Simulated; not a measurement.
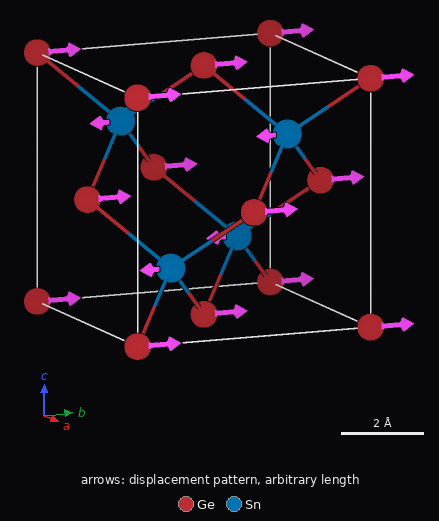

The lowest optical mode of crystalline SnGe (a generated structure) at a fixed volume, space group F-43m (No. 216), at the zone centre. The pink arrows give the relative displacements of the atoms. Style: ball-and-stick. Shown: the conventional cell (4 times the calculation's cell), slightly off an axis. Lengths and directions refer to the drawn axes.

Computed with DFT PBE, scalar-relativistic, plane waves, PAW.

Input
```yaml
crystal:
  lattice:
    - [0.0, 3.1218, 3.1218]
    - [3.1218, 0.0, 3.1218]
    - [3.1218, 3.1218, 0.0]
  atoms:
    - { symbol: Ge, position: [0.0, 0.0, 0.0] }
    - { symbol: Sn, position: [0.25, 0.25, 0.25] }
basis:
  ecutwfc: 420
kpoints:
  mp_grid: { grid: [12, 12, 12] }
hamiltonian:
  xc: pbe
scf:
  occupations: { method: fermi_dirac, width: 0.15 }
output:
  eigenvalues: true
phonons:
  method: dfpt
  eigenvectors: true
```

Run as
```bash
dft run input.yaml --threads 1 --pin off --max-ram 1228MiB --backend cpu --events-out ev --progress --plain --runs-dir out
```

The frequencies depend somewhat on the k-mesh and the smearing.

Is the structure stable against all modes at this point?

Answer. Yes: this softest mode has a real frequency, and so have all others here. That speaks for this wave vector alone: the rest of the zone isn't judged here. This is the T₂ mode (triply degenerate; one member of the set is drawn) at 26.4 meV, the only optical level, infrared- and Raman-active by symmetry. The Ge sublattice moves against the Sn sublattice, along b; the kinetic energy is shared as Ge 62 %, Sn 38 %. In this calculation the crystal has no gap, so free carriers would screen its infrared response.

Time and hardware: the PBE phonon run behind this took 2 min on one thread of Arm Neoverse N1. The host was shared with other jobs. The program was a development build.
